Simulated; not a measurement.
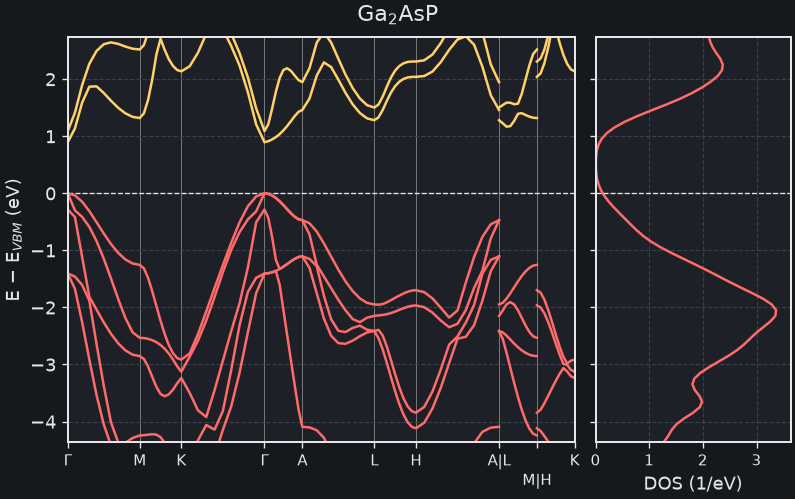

Band structure and density of states. Energies are counted from the top of the valence band. The DOS curve is built from the levels of the k mesh with Gaussians 0.55 eV wide, which also blur the band edges; ripples of that width can come from the mesh.

Which Bravais lattice do the labels of the path belong to?

Answer. A hexagonal (primitive) lattice: the path Γ–M–K–Γ–A–L–H–A|L–M|H–K runs through the special points of its Brillouin zone.

Structure: Ga2AsP (ordered alloy on wurtzite lattice), space group P3m1 (No. 156), 4 atoms in the cell, relaxed with r2SCAN; a = 3.918 Å, c = 6.459 Å (hexagonal axes).

Level of theory: PBE, built-in PAW set, no spin polarisation, no spin-orbit coupling, 12×12×4 k mesh, 420 eV cutoff.

Is there a gap? Give its size, its kind and where the band edges lie.

Answer. A semiconductor. The gap along this path is 0.89 eV and direct: both edges lie at Γ.

What are the direct gaps at Γ, M and K?

Answer. The direct gaps are 0.89 eV at Γ, 2.57 eV at M and 5.05 eV at K.

How many bands meet at the valence-band top?

Answer. Two bands meet at the valence-band top at Γ: it is doubly degenerate (spin aside).

Spin-orbit coupling is left out, which matters for As. LDA, GGA and most meta-GGA functionals understate gaps. The cell was built by a generator and needn't be a form met in nature.

Run time: the PBE band structure behind this (4 atoms in its input) took 27 s of wall time on 2 threads of Arm Neoverse N1. Command: `dft run input.yaml --threads 2 --pin off --max-ram 2211MiB --backend cpu --events-out ev --progress --plain --runs-dir out`. The host was shared, so the time is rough. The program was a development build.
